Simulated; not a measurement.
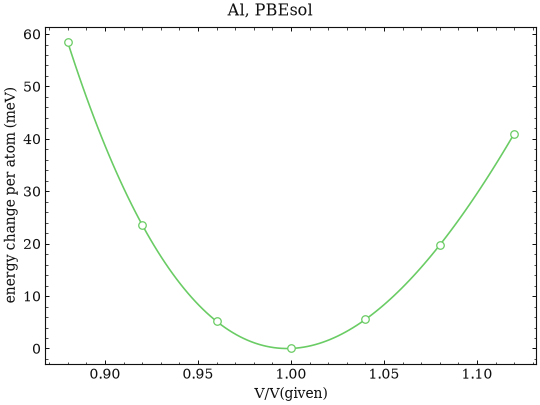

The plot gives the computed energy change per atom against V/V(given) for Al, space group Fd-3m (No. 227).

Starting cell:
```yaml
crystal:
  lattice:
    - [0.00000, 2.99740, 2.99740]
    - [2.99740, 0.00000, 2.99740]
    - [2.99740, 2.99740, 0.00000]
  atoms:
    - { symbol: Al, position: [0.12500, 0.12500, 0.12500] }
    - { symbol: Al, position: [0.87500, 0.87500, 0.87500] }
```

Method: plane-wave DFT, scalar-relativistic PAW made under PBE with cores redone for the functional, no dispersion; the given relaxed cell is scaled uniformly, energy at zero smearing counts from the unscaled cell, pressure at the given Fermi-Dirac smearing is positive in compression. Level: PBEsol, no spin polarisation.

| setting | value |
| --- | --- |
| wave cutoff | 420 eV |
| smearing width | 0.1 eV |
| k mesh | 10×10×10 |

V(given) is 26.93 Å³/atom.

From this curve and the settings, what does the calculation give for the pressure at the same points?

The pressure falls from 6.64 GPa at V/V(given) 0.88 to −3.55 GPa at 1.12, and changes sign near 1.00.

```csv
V/V(given),pressure (GPa)
0.88,6.64
0.92,3.96
0.96,1.78
1.00,0.01
1.04,-1.43
1.08,-2.60
1.12,-3.55
```

Timing: 7 timed runs behind this (PBEsol equation of state; inputs of 2 atoms) took 0.64 to 1.4 s of wall time each (median 0.69 s), on 2 threads of Arm Neoverse V1. The hosts were shared, so the times are rough. The program was a development build.
